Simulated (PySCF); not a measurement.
**Geometry relaxation, with input and output: CHF₃ (charge +1)**

The run: geometry relaxation of CHF₃, charge +1, multiplicity 2. Method and program: SVWN5/def2-SVP, UKS (PySCF 2.14.0).

The atoms were displaced at random from an optimised geometry. The geometry is that of the parent species in another charge or spin state. Figures and captions count atoms from 1; the log counts them from 0 in places.

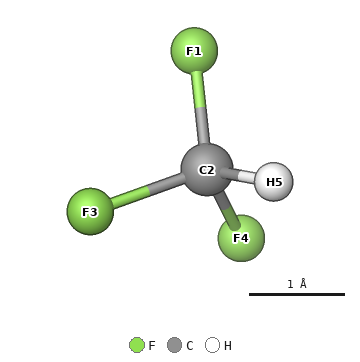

*The structure as given in the input (ball-and-stick view, seen at a tilt; atoms are numbered from 1 in the order of the input).*

Bond lengths as drawn: C–F 1.31 to 1.36 Å and C–H 1.05 Å.

### Summary

- outcome: converged
- total energy: −335.268152 hartree
- basis functions: 61
- ⟨S²⟩: 0.751
- zero-point energy: 0.019497 hartree
- wavenumbers, lowest and highest: 510 and 1539 cm⁻¹
- hardware: 1 thread of Arm Neoverse N1, 24 GiB of memory available, shared host
- wall time: 4.5 min
- peak memory: 0.72 GiB

Also noted for this run: dipole of an ion depends on the origin.

### Input file (input.py)
```python
import numpy
from pyscf import gto, dft, symm
from pyscf.hessian import thermo
from pyscf.geomopt.geometric_solver import kernel as optimise

mol = gto.M(
    atom=[
    ('F', (-0.670848, -0.340533, 1.083096)),
    ('C', (0.013525, 0.066588, 0.037498)),
    ('F', (1.056710, -0.794785, -0.130184)),
    ('F', (-0.785961, -0.053456, -1.044180)),
    ('H', (0.364722, 1.056195, 0.122909)),
],
    verbose=3,
    max_memory=1860,
    spin=1,
    charge=1,
    basis='def2-svp',
)

mf = dft.UKS(mol)
mf.xc = 'svwn'
mf.conv_tol = 1e-10
mf.grids.level = 4
mf = mf.newton()
converged, mol_eq = optimise(mf, maxsteps=80)
print('converged:', converged)
print(mol_eq.tostring())

mf.reset(mol_eq)
mol = mol_eq
mf.kernel()
etot = mf.e_tot
print('E(%s) = %.9f' % ('SVWN5', etot))
hess = mf.Hessian().kernel()
modes = thermo.harmonic_analysis(mol, hess)
print('frequencies (1/cm)', numpy.round(modes['freq_wavenumber'], 1))
symm.geom.TOLERANCE = 1e-3  # for the symmetry number
th = thermo.thermo(mf, modes['freq_au'], 298.15, 101325)
thermo.dump_thermo(mol, th)
```

Command:
```bash
OMP_NUM_THREADS=1 python input.py
```

### Output
```
#|     Arguments passed to driver run_optimizer():      |#
customengine              <pyscf.geomopt.geometric_solver.PySCFEngine object>
maxiter                   80
----------------------------------------------------------
Custom engine selected.
Bonds will be generated from interatomic distances less than 1.20 times sum of covalent radii
15 internal coordinates being used (instead of 15 Cartesians)
Internal coordinate system (atoms numbered from 1):
Distance 1-2
Distance 2-3
Distance 2-4
Distance 2-5
Angle 1-2-3
Angle 1-2-4
Angle 1-2-5
Angle 3-2-4
Angle 3-2-5
Angle 4-2-5
Translation-X 1-5
Translation-Y 1-5
Translation-Z 1-5
Rotation-A 1-5
Rotation-B 1-5
Rotation-C 1-5
<class 'geometric.internal.Distance'> : 4
<class 'geometric.internal.Angle'> : 6
<class 'geometric.internal.TranslationX'> : 1
<class 'geometric.internal.TranslationY'> : 1
<class 'geometric.internal.TranslationZ'> : 1
<class 'geometric.internal.RotationA'> : 1
<class 'geometric.internal.RotationB'> : 1
<class 'geometric.internal.RotationC'> : 1
> ===== Optimization Info: ====
> Job type: Energy minimization
> Maximum number of optimization cycles: 80
> Initial / maximum trust radius (Angstrom): 0.100 / 0.300
> Convergence Criteria:
> Will converge when all 5 criteria are reached:
>  |Delta-E| < 1.00e-06
>  RMS-Grad  < 3.00e-04
>  Max-Grad  < 4.50e-04
>  RMS-Disp  < 1.20e-03
>  Max-Disp  < 1.80e-03
> === End Optimization Info ===

Geometry optimization cycle 1
Cartesian coordinates (Angstrom)
 Atom        New coordinates             dX        dY        dZ
   F  -0.670848  -0.340533   1.083096    0.000000  0.000000  0.000000
   C   0.013525   0.066588   0.037498   -0.000000  0.000000 -0.000000
   F   1.056710  -0.794785  -0.130184    0.000000  0.000000  0.000000
   F  -0.785961  -0.053456  -1.044180    0.000000  0.000000  0.000000
   H   0.364722   1.056195   0.122909    0.000000  0.000000  0.000000

WARN: Mole.unit (angstrom) is changed to Bohr

WARN: HOMO -0.388032917778018 >= LUMO -0.388032917778018

WARN: HOMO -0.6743647909048149 > LUMO -0.676246764555954 was found in the canonicalized orbitals.

converged SCF energy = -335.227941440228  <S^2> = 0.75100417  2S+1 = 2.0010039
--------------- SecondOrderUKS_Scanner gradients ---------------
         x                y                z
0 F    -0.0115316693    -0.0319578537    -0.0042671779
1 C     0.0577869308     0.1880605940     0.0290896613
2 F     0.0047398843    -0.0432336595    -0.0044492505
3 F    -0.0207394202    -0.0313104629    -0.0137922902
4 H    -0.0302504045    -0.0815539448    -0.0065637463
----------------------------------------------
cycle 1: E = -335.22794144  dE = -335.228  norm(grad) = 0.227697
Step    0 : Gradient = 1.018e-01/1.989e-01 (rms/max) Energy = -335.2279414402
Hessian Eigenvalues: 5.00000e-02 5.00000e-02 5.00000e-02 ... 5.23058e-01 5.49336e-01 6.33728e-01

Geometry optimization cycle 2
Cartesian coordinates (Angstrom)
 Atom        New coordinates             dX        dY        dZ
   F  -0.673383  -0.281067   1.141466   -0.002535  0.059466  0.058370
   C  -0.038219  -0.079368   0.020260   -0.051744 -0.145956 -0.017238
   F   1.112027  -0.736016  -0.130101    0.055317  0.058769  0.000083
   F  -0.779965   0.020127  -1.074966    0.005996  0.073583 -0.030786
   H   0.357509   1.010176   0.111900   -0.007213 -0.046019 -0.011009
converged SCF energy = -335.260609433685  <S^2> = 0.75098184  2S+1 = 2.0009816
--------------- SecondOrderUKS_Scanner gradients ---------------
         x                y                z
0 F    -0.0115398993    -0.0020007762     0.0230372402
1 C     0.0068257491     0.0430070938     0.0139901763
2 F     0.0331375344    -0.0162045294    -0.0046385325
3 F    -0.0177505352     0.0049282250    -0.0292835847
4 H    -0.0106543134    -0.0297431995    -0.0031164284
----------------------------------------------
cycle 2: E = -335.260609434  dE = -0.032668  norm(grad) = 0.0796668
Step    1 : Displace = 9.636e-02/1.558e-01 (rms/max) Trust = 1.000e-01 (=) Grad = 3.563e-02/4.574e-02 (rms/max) E (change) = -335.2606094337 (-3.267e-02) Quality = 1.034
Hessian Eigenvalues: 5.00000e-02 5.00000e-02 5.00000e-02 ... 5.28333e-01 5.58962e-01 6.44518e-01

Geometry optimization cycle 3
Cartesian coordinates (Angstrom)
 Atom        New coordinates             dX        dY        dZ
   F  -0.664533  -0.289628   1.113778    0.008850 -0.008561 -0.027689
   C  -0.043037  -0.103788   0.012774   -0.004819 -0.024419 -0.007486
   F   1.072263  -0.725306  -0.127933   -0.039764  0.010710  0.002168
   F  -0.762286   0.003200  -1.045623    0.017679 -0.016927  0.029343
   H   0.374422   1.050153   0.116173    0.016913  0.039977  0.004273
converged SCF energy = -335.267100800646  <S^2> = 0.75100985  2S+1 = 2.0010096
--------------- SecondOrderUKS_Scanner gradients ---------------
         x                y                z
0 F     0.0015852911     0.0004753033    -0.0017625621
1 C     0.0019354014     0.0103486455     0.0042678854
2 F    -0.0017971588     0.0030013598    -0.0005364676
3 F     0.0024657988     0.0008593848     0.0006551370
4 H    -0.0041702101    -0.0146982791    -0.0026290007
----------------------------------------------
cycle 3: E = -335.267100801  dE = -0.00649137  norm(grad) = 0.019875
Step    2 : Displace = 3.648e-02/4.358e-02 (rms/max) Trust = 1.414e-01 (+) Grad = 8.888e-03/1.550e-02 (rms/max) E (change) = -335.2671008006 (-6.491e-03) Quality = 1.137
Hessian Eigenvalues: 4.99995e-02 5.00000e-02 5.00000e-02 ... 5.35394e-01 5.91793e-01 7.04089e-01

Geometry optimization cycle 4
Cartesian coordinates (Angstrom)
 Atom        New coordinates             dX        dY        dZ
   F  -0.663961  -0.292020   1.106156    0.000573 -0.002392 -0.007621
   C  -0.039907  -0.106551   0.007348    0.003131 -0.002763 -0.005426
   F   1.067457  -0.738834  -0.127558   -0.004806 -0.013527  0.000375
   F  -0.766441  -0.007865  -1.043386   -0.004155 -0.011065  0.002238
   H   0.378405   1.080800   0.126968    0.003982  0.030647  0.010795
converged SCF energy = -335.267834132676  <S^2> = 0.7510423  2S+1 = 2.001042
--------------- SecondOrderUKS_Scanner gradients ---------------
         x                y                z
0 F     0.0015607318    -0.0008000472    -0.0041593022
1 C     0.0015990600     0.0081886242     0.0026593966
2 F    -0.0021324157     0.0003598770     0.0003210153
3 F     0.0009798316    -0.0010239039     0.0023840643
4 H    -0.0019808683    -0.0067438425    -0.0012088136
----------------------------------------------
cycle 4: E = -335.267834133  dE = -0.000733332  norm(grad) = 0.0126647
Step    3 : Displace = 1.751e-02/3.254e-02 (rms/max) Trust = 2.000e-01 (+) Grad = 5.664e-03/8.757e-03 (rms/max) E (change) = -335.2678341327 (-7.333e-04) Quality = 1.339
Hessian Eigenvalues: 4.99860e-02 5.00000e-02 5.00000e-02 ... 5.35385e-01 5.83028e-01 6.87916e-01

Geometry optimization cycle 5
Cartesian coordinates (Angstrom)
 Atom        New coordinates             dX        dY        dZ
   F  -0.663434  -0.286424   1.108016    0.000527  0.005596  0.001859
   C  -0.042029  -0.119105   0.002025   -0.002122 -0.012554 -0.005322
   F   1.066489  -0.745001  -0.129265   -0.000968 -0.006168 -0.001707
   F  -0.766958  -0.011535  -1.047107   -0.000517 -0.003670 -0.003721
   H   0.378773   1.099580   0.136380    0.000369  0.018780  0.009412
converged SCF energy = -335.268134573546  <S^2> = 0.75106827  2S+1 = 2.001068
--------------- SecondOrderUKS_Scanner gradients ---------------
         x                y                z
0 F     0.0004201075     0.0002317907    -0.0008685065
1 C     0.0004373828     0.0006264567    -0.0001203022
2 F    -0.0004752397     0.0005386776     0.0003555337
3 F     0.0001784786     0.0002104873     0.0008403626
4 H    -0.0005362231    -0.0016275427    -0.0001980835
----------------------------------------------
cycle 5: E = -335.268134574  dE = -0.000300441  norm(grad) = 0.00244606
Step    4 : Displace = 1.210e-02/2.076e-02 (rms/max) Trust = 2.828e-01 (+) Grad = 1.094e-03/1.725e-03 (rms/max) E (change) = -335.2681345735 (-3.004e-04) Quality = 1.146
Hessian Eigenvalues: 4.99339e-02 5.00000e-02 5.00000e-02 ... 5.34889e-01 5.79266e-01 6.74425e-01

Geometry optimization cycle 6
Cartesian coordinates (Angstrom)
 Atom        New coordinates             dX        dY        dZ
   F  -0.664396  -0.286054   1.108809   -0.000962  0.000370  0.000793
   C  -0.042750  -0.119931   0.001576   -0.000722 -0.000826 -0.000450
   F   1.064659  -0.747637  -0.130362   -0.001830 -0.002636 -0.001097
   F  -0.766449  -0.013963  -1.048820    0.000509 -0.002428 -0.001713
   H   0.379815   1.106677   0.138350    0.001042  0.007096  0.001970
converged SCF energy = -335.268151057018  <S^2> = 0.75107539  2S+1 = 2.0010751
--------------- SecondOrderUKS_Scanner gradients ---------------
         x                y                z
0 F    -0.0001930229    -0.0001237868     0.0004033914
1 C     0.0004205838     0.0004593717    -0.0002600431
2 F    -0.0001294797    -0.0000506472    -0.0000679120
3 F     0.0000108618    -0.0001220266    -0.0000930459
4 H    -0.0000852834    -0.0001838284     0.0000266002
----------------------------------------------
cycle 6: E = -335.268151057  dE = -1.64835e-05  norm(grad) = 0.000871908
Step    5 : Displace = 3.907e-03/7.324e-03 (rms/max) Trust = 3.000e-01 (+) Grad = 3.899e-04/6.749e-04 (rms/max) E (change) = -335.2681510570 (-1.648e-05) Quality = 1.021
Hessian Eigenvalues: 4.93382e-02 4.99997e-02 5.00000e-02 ... 5.33187e-01 5.72775e-01 7.03741e-01

Geometry optimization cycle 7
Cartesian coordinates (Angstrom)
 Atom        New coordinates             dX        dY        dZ
   F  -0.664987  -0.285321   1.108288   -0.000591  0.000733 -0.000521
   C  -0.043274  -0.120481   0.001355   -0.000524 -0.000549 -0.000221
   F   1.064407  -0.747714  -0.129821   -0.000251 -0.000077  0.000541
   F  -0.766667  -0.013635  -1.048917   -0.000218  0.000328 -0.000097
   H   0.379935   1.107521   0.138129    0.000120  0.000844 -0.000221
converged SCF energy = -335.26815189502  <S^2> = 0.75107585  2S+1 = 2.0010756
--------------- SecondOrderUKS_Scanner gradients ---------------
         x                y                z
0 F    -0.0000624669     0.0000162227     0.0001586078
1 C     0.0001686637     0.0000065866    -0.0002430204
2 F    -0.0000244393     0.0000014514     0.0000028534
3 F    -0.0000019826    -0.0000051844     0.0000370865
4 H    -0.0000562839    -0.0000399996     0.0000545886
----------------------------------------------
cycle 7: E = -335.268151895  dE = -8.38001e-07  norm(grad) = 0.000355855
```

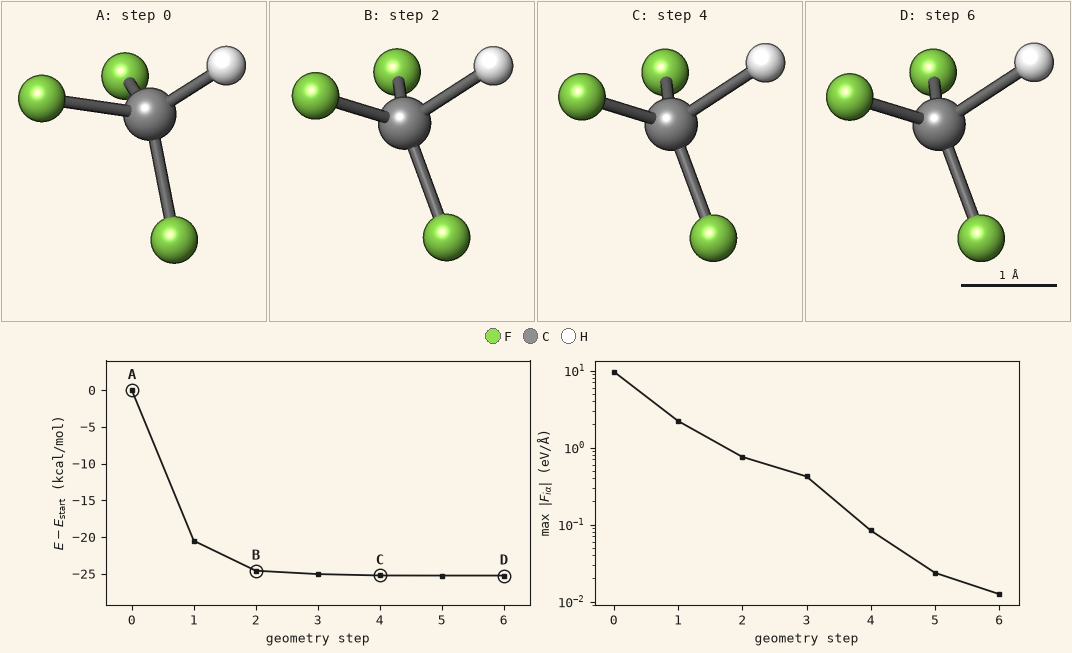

*Frames of the relaxation (ball-and-stick view, seen at a tilt) above the curves, on which the letters mark them (steps are counted from 0).*

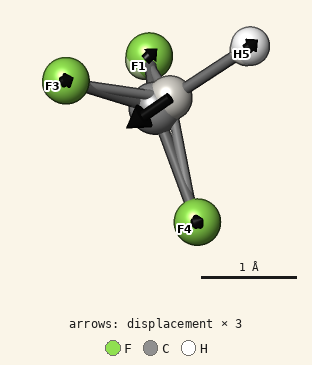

*Start (faint) and end (solid) with the displacements as black arrows, magnified 3 times (ball-and-stick view, seen at a tilt). The two geometries are laid on each other by the best rigid fit.*

After 6 geometry steps the energy has fallen by 25.2 kcal/mol. The largest force component goes from 9.7 to 0.012 eV/Å. C2 moves most after the best rigid fit: 0.20 Å. Largest moves by element: C 0.20 Å, F 0.06 Å, H 0.06 Å. Among the contacts that change: C2–H5 1.054 → 1.306 Å, C2–F3 1.363 → 1.280 Å, C2–F4 1.350 → 1.280 Å, F1–C2 1.314 → 1.280 Å. Among the angles that change: F1–C2–H5 113.6° → 100.8°, F3–C2–H5 110.4° → 101.0°, F1–C2–F3 107.5° → 116.5°. (Atoms are counted from 1 in the order of the input.)

```
Step    6 : Displace = 5.390e-04/8.478e-04 (rms/max) Trust = 3.000e-01 (=) Grad = 1.591e-04/2.959e-04 (rms/max) E (change) = -335.2681518950 (-8.380e-07) Quality = 1.100
Hessian Eigenvalues: 4.93382e-02 4.99997e-02 5.00000e-02 ... 5.33187e-01 5.72775e-01 7.03741e-01
Converged! =D

converged: True
F          -0.66498728       -0.28532100        1.10828786
C          -0.04327356       -0.12048076        0.00135473
F           1.06440734       -0.74771375       -0.12982079
F          -0.76666650       -0.01363529       -1.04891680
H           0.37993457        1.10752064        0.13812902

WARN: HOMO -0.295541297725694 >= LUMO -0.295541297725694

converged SCF energy = -335.26815189502  <S^2> = 0.75107585  2S+1 = 2.0010756
E(SVWN5) = -335.268151895
frequencies (1/cm) [ 509.9  510.7  743.6  745.   745.7  950.7 1405.9 1407.7 1538.8]
temperature 298.1500 [K]
pressure 101325.00 [Pa]
Rotational constants [GHz] 10.56533 10.56205 5.61535
Symmetry number 1
Zero-point energy (ZPE) 0.01950 [Eh]   51189.582 [J/mol]
                           tot       elec      trans        rot        vib
Entropy [J/mol/K]       276.075      5.763    161.734     99.388      9.189
Cv [J/mol/K]             47.531      0.000     12.472     12.472     22.588
Cp [J/mol/K]             55.846      0.000     20.786     12.472     22.588
Internal energy [J/mol]                      3718.434   3718.434  53248.120
Internal energy [Eh]   -335.24504  -335.26815
Enthalpy [J/mol]                             6197.391   3718.434  53248.120
Enthalpy [Eh]          -335.24409
Gibbs free energy [J/mol]                  -42023.681 -25914.148  50508.328
Gibbs free energy [Eh] -335.27544
```

### Trajectory as extended XYZ (Å, eV, eV/Å), 7 frames, from step=0 to step=6
```
5
Properties=species:S:1:pos:R:3:forces:R:3 step=0 energy=-9122.01699
F    -0.6708   -0.3405    1.0831    0.5930   1.6433   0.2194
C     0.0135    0.0666    0.0375   -2.9715  -9.6705  -1.4959
F     1.0567   -0.7948   -0.1302   -0.2437   2.2232   0.2288
F    -0.7860   -0.0535   -1.0442    1.0665   1.6100   0.7092
H     0.3647    1.0562    0.1229    1.5555   4.1937   0.3375
5
Properties=species:S:1:pos:R:3:forces:R:3 step=1 energy=-9122.90594
F    -0.6734   -0.2811    1.1415    0.5934   0.1029  -1.1846
C    -0.0382   -0.0794    0.0203   -0.3510  -2.2115  -0.7194
F     1.1120   -0.7360   -0.1301   -1.7040   0.8333   0.2385
F    -0.7800    0.0201   -1.0750    0.9128  -0.2534   1.5058
H     0.3575    1.0102    0.1119    0.5479   1.5295   0.1603
5
Properties=species:S:1:pos:R:3:forces:R:3 step=2 energy=-9123.08258
F    -0.6645   -0.2896    1.1138   -0.0815  -0.0244   0.0906
C    -0.0430   -0.1038    0.0128   -0.0995  -0.5321  -0.2195
F     1.0723   -0.7253   -0.1279    0.0924  -0.1543   0.0276
F    -0.7623    0.0032   -1.0456   -0.1268  -0.0442  -0.0337
H     0.3744    1.0502    0.1162    0.2144   0.7558   0.1352
5
Properties=species:S:1:pos:R:3:forces:R:3 step=3 energy=-9123.10253
F    -0.6640   -0.2920    1.1062   -0.0803   0.0411   0.2139
C    -0.0399   -0.1066    0.0073   -0.0822  -0.4211  -0.1368
F     1.0675   -0.7388   -0.1276    0.1097  -0.0185  -0.0165
F    -0.7664   -0.0079   -1.0434   -0.0504   0.0527  -0.1226
H     0.3784    1.0808    0.1270    0.1019   0.3468   0.0622
5
Properties=species:S:1:pos:R:3:forces:R:3 step=4 energy=-9123.11071
F    -0.6634   -0.2864    1.1080   -0.0216  -0.0119   0.0447
C    -0.0420   -0.1191    0.0020   -0.0225  -0.0322   0.0062
F     1.0665   -0.7450   -0.1293    0.0244  -0.0277  -0.0183
F    -0.7670   -0.0115   -1.0471   -0.0092  -0.0108  -0.0432
H     0.3788    1.0996    0.1364    0.0276   0.0837   0.0102
5
Properties=species:S:1:pos:R:3:forces:R:3 step=5 energy=-9123.11115
F    -0.6644   -0.2861    1.1088    0.0099   0.0064  -0.0207
C    -0.0428   -0.1199    0.0016   -0.0216  -0.0236   0.0134
F     1.0647   -0.7476   -0.1304    0.0067   0.0026   0.0035
F    -0.7664   -0.0140   -1.0488   -0.0006   0.0063   0.0048
H     0.3798    1.1067    0.1384    0.0044   0.0095  -0.0014
5
Properties=species:S:1:pos:R:3:forces:R:3 step=6 energy=-9123.11118
F    -0.6650   -0.2853    1.1083    0.0032  -0.0008  -0.0082
C    -0.0433   -0.1205    0.0014   -0.0087  -0.0003   0.0125
F     1.0644   -0.7477   -0.1298    0.0013  -0.0001  -0.0001
F    -0.7667   -0.0136   -1.0489    0.0001   0.0003  -0.0019
H     0.3799    1.1075    0.1381    0.0029   0.0021  -0.0028
```

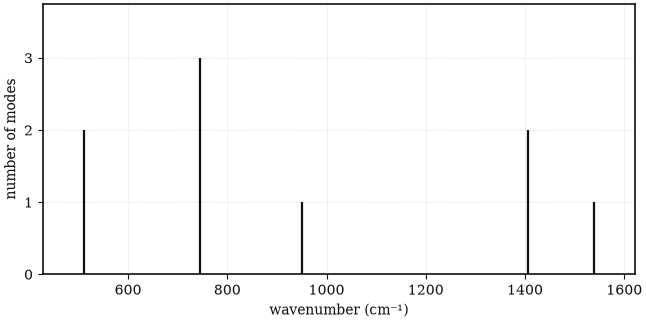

*Harmonic vibrational wavenumbers from the force constants; neighbouring modes closer than 5 cm⁻¹ are counted in one stick.*

9 modes from 510 to 1539 cm⁻¹, none imaginary.
